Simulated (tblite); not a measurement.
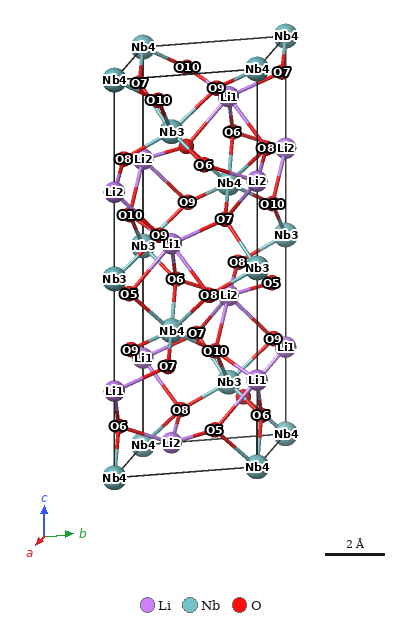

**Figure 1.** The structure as given in the input (ball-and-stick view of the cell 3 times as large as that of the calculation, set on its symmetry axes, seen slightly off an axis; atoms are numbered from 1 in the order of the input). Near neighbours in the crystal (not all of them lie inside the picture): Li has 6 O at 2.05 to 2.24 Å; Nb has 6 O at 1.88 to 2.14 Å; O has 2 Li at 2.05 to 2.24 Å and 2 Nb at 1.88 to 2.14 Å.

# Single-point calculation of LiNbO3

- system: LiNbO3 (R3c, 10 atoms in the cell)
- method: GFN2-xTB tight binding on a periodic cluster of cells at the zone centre (tblite 0.8.0)

The structure was built on a prototype by a generator; it need not be a known phase. The run did not end well. The geometry comes from this level: r2SCAN.

**Log**
```
------------------------------------------------------------
  cycle        total energy    energy error   density error
------------------------------------------------------------
      1     -334.3068708779  -3.3503795E+02   1.0337362E+00
      2     -350.2301520364  -1.5923281E+01   1.2448449E+00
      3     -344.5362778701   5.6938742E+00   6.3739781E-01
      4     -308.3240878505   3.6212190E+01   6.6665972E-01
      5     -323.8646849227  -1.5540597E+01   8.6466259E-01
      6     -116.4629732582   2.0740171E+02   1.4932245E+00
      7     -351.0190462335  -2.3455607E+02   3.4220711E-01
      8     -356.6032208887  -5.5841747E+00   1.0497763E-01
      9     -352.1206540143   4.4825669E+00   2.0076632E-01
     10     -356.1179886798  -3.9973347E+00   1.5659337E-01
     11     -356.2513044805  -1.3331580E-01   1.3898652E-01
     12     -356.2430228628   8.2816177E-03   1.3981697E-01
     13     -356.2078059064   3.5216956E-02   1.4142298E-01
     14     -356.2755092465  -6.7703340E-02   1.3314792E-01
     15     -355.9030385202   3.7247073E-01   1.4760066E-01
     16     -355.1364605821   7.6657794E-01   1.6676373E-01
     17     -352.8534409201   2.2830197E+00   2.6702345E-01
     18     -352.7974655164   5.5975404E-02   2.6852895E-01
     19     -353.0584161760  -2.6095066E-01   2.6039069E-01
     20     -353.0074803629   5.0935813E-02   2.5464643E-01
     21     -353.7712582727  -7.6377791E-01   2.5651813E-01
     22     -353.4575914485   3.1366682E-01   2.6811041E-01
     23     -353.0467601146   4.1083133E-01   2.6620261E-01
     24     -353.0649239781  -1.8163864E-02   2.6627201E-01
     25     -353.0532008818   1.1723096E-02   2.6336798E-01
     26     -353.5037864488  -4.5058557E-01   2.5272843E-01
     27     -353.7569282433  -2.5314179E-01   2.3564021E-01
     28     -354.0871462208  -3.3021798E-01   2.1504292E-01
     29     -355.0409459781  -9.5379976E-01   1.8001823E-01
     30     -354.9399995564   1.0094642E-01   1.7492882E-01
     31     -354.8692240972   7.0775459E-02   1.7792273E-01
     32     -355.0667605713  -1.9753647E-01   1.6614300E-01
     33     -355.5184601468  -4.5169958E-01   1.3084295E-01
     34     -355.7158463151  -1.9738617E-01   1.1798998E-01
     35     -355.7376635475  -2.1817232E-02   1.1760751E-01
     36     -355.7841935092  -4.6529962E-02   1.1217186E-01
     37     -355.5919428355   1.9225067E-01   1.1040701E-01
     38     -356.0743981906  -4.8245536E-01   9.7336711E-02
     39     -355.9593259988   1.1507219E-01   9.8477149E-02
     40     -356.0640239596  -1.0469796E-01   9.4258712E-02
     41     -355.9648742689   9.9149691E-02   9.4793129E-02
     42     -355.9893532078  -2.4478939E-02   9.2708322E-02
     43     -356.0904951785  -1.0114197E-01   8.9048438E-02
     44     -355.9978187698   9.2676409E-02   8.7277343E-02
     45     -356.0187123966  -2.0893627E-02   8.7190612E-02
     46     -356.0634149426  -4.4702546E-02   8.5537108E-02
     47     -356.1089126099  -4.5497667E-02   8.6245876E-02
     48     -356.0612130801   4.7699530E-02   8.6897385E-02
     49     -356.0184154137   4.2797666E-02   8.6074113E-02
     50     -356.0659001164  -4.7484703E-02   8.5030399E-02
     51     -356.0447992615   2.1100855E-02   8.6178337E-02
     52     -356.0379542948   6.8449667E-03   8.6471802E-02
     53     -356.0335922418   4.3620530E-03   8.6540339E-02
     54     -355.9828710693   5.0721173E-02   8.7917070E-02
     55     -355.9481782528   3.4692817E-02   8.7848842E-02
     56     -356.0279657530  -7.9787500E-02   8.4453967E-02
     57     -356.0303840982  -2.4183452E-03   8.4405140E-02
     58     -355.9996373125   3.0746786E-02   8.4651526E-02
     59     -355.9624763988   3.7160914E-02   8.6106896E-02
     60     -355.9762240403  -1.3747641E-02   8.4854342E-02
     61     -356.0519860311  -7.5761991E-02   8.1399294E-02
     62     -356.0651576632  -1.3171632E-02   7.9883304E-02
     63     -356.0636874822   1.4701810E-03   7.9892551E-02
     64     -356.0079124799   5.5775002E-02   8.0705720E-02
     65     -356.0563871577  -4.8474678E-02   7.7763693E-02
     66     -356.0724554193  -1.6068262E-02   7.6390794E-02
     67     -356.0463122466   2.6143173E-02   7.7350009E-02
     68     -356.0260371120   2.0275135E-02   7.8481888E-02
     69     -356.0402490573  -1.4211945E-02   7.7263200E-02
     70     -356.0523082874  -1.2059230E-02   7.5902159E-02
     71     -356.0743014296  -2.1993142E-02   7.5074447E-02
     72     -356.0774517299  -3.1503003E-03   7.4807755E-02
     73     -356.0747438546   2.7078753E-03   7.5097209E-02
     74     -356.0902891955  -1.5545341E-02   7.5208316E-02
     75     -356.0908981434  -6.0894793E-04   7.5557576E-02
     76     -356.0697090596   2.1189084E-02   7.4469246E-02
     77     -356.0766464520  -6.9373924E-03   7.3872581E-02
     78     -356.0745328636   2.1135884E-03   7.3861182E-02
     79     -356.0756730457  -1.1401821E-03   7.3883783E-02
     80     -356.0331545883   4.2518457E-02   7.5790163E-02
     81     -356.0436712385  -1.0516650E-02   7.5244958E-02
     82     -356.0490733504  -5.4021119E-03   7.4752772E-02
     83     -356.0218734363   2.7199914E-02   7.4716750E-02
     84     -356.0054115208   1.6461916E-02   7.5747522E-02
     85     -356.0146378214  -9.2263007E-03   7.5604488E-02
     86     -355.9991378866   1.5499935E-02   7.5062771E-02
     87     -356.0377264985  -3.8588612E-02   7.3039812E-02
     88     -356.0396859222  -1.9594237E-03   7.2728470E-02
     89     -356.0408173281  -1.1314059E-03   7.2674478E-02
     90     -356.1832192280  -1.4240190E-01   6.7611323E-02
     91     -356.1991107822  -1.5891554E-02   6.5719782E-02
     92     -356.2498093727  -5.0698591E-02   6.2964176E-02
     93     -356.2501835155  -3.7414272E-04   6.3058900E-02
     94     -356.2306335932   1.9549922E-02   6.3842467E-02
     95     -356.2854123043  -5.4778711E-02   6.0363023E-02
     96     -356.2568283671   2.8583937E-02   5.9696840E-02
     97     -356.2717473771  -1.4919010E-02   5.9091599E-02
     98     -356.2885880273  -1.6840650E-02   5.9138739E-02
     99     -356.2774919959   1.1096031E-02   5.8948500E-02
    100     -356.3020387921  -2.4546796E-02   5.7030750E-02
    101     -356.3067052923  -4.6665001E-03   5.6079704E-02
    102     -356.3012724542   5.4328380E-03   5.6336563E-02
    103     -356.2992226168   2.0498375E-03   5.5654912E-02
    104     -356.3245598044  -2.5337188E-02   5.1610286E-02
    105     -356.3310610428  -6.5012384E-03   5.0902786E-02
    106     -356.3367724593  -5.7114165E-03   5.0242984E-02
    107     -356.3313587422   5.4137171E-03   5.0444009E-02
    108     -356.3417375175  -1.0378775E-02   4.8068292E-02
    109     -356.3474018038  -5.6642863E-03   4.5734200E-02
    110     -356.3553837680  -7.9819642E-03   4.4393486E-02
    111     -356.3555809861  -1.9721818E-04   4.4383871E-02
    112     -356.3449259079   1.0655078E-02   4.5124311E-02
    113     -356.3407590306   4.1668773E-03   4.4969789E-02
    114     -356.3494734011  -8.7143706E-03   4.2671001E-02
    115     -356.3577899552  -8.3165540E-03   4.1755425E-02
    116     -356.3573273075   4.6264766E-04   4.1771350E-02
    117     -356.3519145044   5.4128031E-03   4.1508257E-02
    118     -356.3720925586  -2.0178054E-02   3.9149326E-02
    119     -356.3788280754  -6.7355168E-03   3.8186813E-02
    120     -356.3792488295  -4.2075408E-04   3.8330856E-02
    121     -356.3732505887   5.9982408E-03   3.8055856E-02
    122     -356.3850473438  -1.1796755E-02   3.6442779E-02
    123     -356.3894560777  -4.4087339E-03   3.5723574E-02
    124     -356.3851323087   4.3237690E-03   3.6344890E-02
    125     -356.3922713636  -7.1390549E-03   3.5631162E-02
    126     -356.3977515741  -5.4802105E-03   3.4043709E-02
    127     -356.4018419215  -4.0903474E-03   3.3249381E-02
    128     -356.3954468923   6.3950292E-03   3.3706373E-02
    129     -356.4129995270  -1.7552635E-02   3.0901885E-02
    130     -356.4202603493  -7.2608223E-03   2.9169902E-02
    131     -356.4202482991   1.2050125E-05   2.9144375E-02
    132     -356.4179423074   2.3059917E-03   2.9339033E-02
    133     -356.4247082157  -6.7659082E-03   2.7357094E-02
    134     -356.4301693802  -5.4611645E-03   2.5577300E-02
    135     -356.4303360802  -1.6670003E-04   2.5522710E-02
    136     -356.4324609230  -2.1248428E-03   2.5318328E-02
    137     -356.4382665429  -5.8056200E-03   2.3512199E-02
    138     -356.4406581940  -2.3916511E-03   2.2636440E-02
    139     -356.4399048515   7.5334252E-04   2.2960538E-02
    140     -356.4401627807  -2.5792920E-04   2.2679167E-02
    141     -356.4436320098  -3.4692291E-03   2.1065306E-02
    142     -356.4459971445  -2.3651347E-03   2.0352958E-02
    143     -356.4440539319   1.9432126E-03   2.0847053E-02
    144     -356.4494275616  -5.3736297E-03   1.9341731E-02
    145     -356.4533683858  -3.9408242E-03   1.7572207E-02
    146     -356.4538497193  -4.8133343E-04   1.7372800E-02
    147     -356.4540583873  -2.0866806E-04   1.7301550E-02
    148     -356.4590996538  -5.0412664E-03   1.4747670E-02
    149     -356.4612760410  -2.1763873E-03   1.3595020E-02
    150     -356.4604998625   7.7617853E-04   1.3339278E-02
------------------------------------------------------------

 total:                                  23.583 sec
tblite.exceptions.TBLiteRuntimeError: SCF not converged in 150 cycles
```

The run was set up as follows.

**The input**
```python
import json
from ase import Atoms
from ase.build import make_supercell
from ase.units import Bohr, GPa, Hartree
from tblite.interface import Calculator

atoms = Atoms(['Li', 'Li', 'Nb', 'Nb', 'O', 'O', 'O', 'O', 'O', 'O'],
              cell=[[2.5687, 1.48304, 4.628227], [-2.5687, 1.48304, 4.628227], [0.0, -2.96608, 4.628227]],
              scaled_positions=[[0.78217, 0.78217, 0.78217], [0.28217, 0.28217, 0.28217], [0.500176, 0.500176, 0.500176], [1.000176, 1.000176, 0.000176], [0.607988, 0.219642, 0.862024], [0.862024, 0.607988, 0.219642], [0.107988, 0.362024, 0.719642], [0.219642, 0.862024, 0.607988], [0.719642, 0.107988, 0.362024], [0.362024, 0.719642, 0.107988]],
              pbc=True)
cluster = make_supercell(atoms, [[0, 2, -2], [2, -2, 0], [-1, -1, -1]])
calc = Calculator('GFN2-xTB', cluster.numbers, cluster.positions / Bohr, lattice=cluster.cell[:] / Bohr, periodic=cluster.pbc)
calc.set('temperature', 0.02 / Hartree)
calc.set('max-iter', 150)
res = calc.singlepoint()
levels = res.get('orbital-energies') * Hartree
nv = round(res.get('orbital-occupations').sum() / 2)
cells = len(cluster) // len(atoms)
out = {'energy_per_cell': res.get('energy') * Hartree / cells, 'homo': levels[nv - 1], 'lumo': levels[nv],
       'stress': (-res.get('virial') * Hartree / cluster.get_volume() / GPa).tolist(), 'charges': res.get('charges')[:len(atoms)].tolist(), 'electrons': 2 * nv / cells}
json.dump(out, open('results.json', 'w'))
for key, value in out.items():
    print(key, value)
```

Command:
```bash
python run.py
```

**What the run reported**

| quantity | value |
| --- | --- |
| outcome | not converged |
| space group (tolerance 0.01 Å) | R3c (161) |
| hardware | 1 thread of Arm Neoverse V2, 24 GiB of memory available, shared host |
| wall time | 24 s |
| peak memory | 0.15 GiB |

The run did not converge. Its last values aren't those of a finished run.
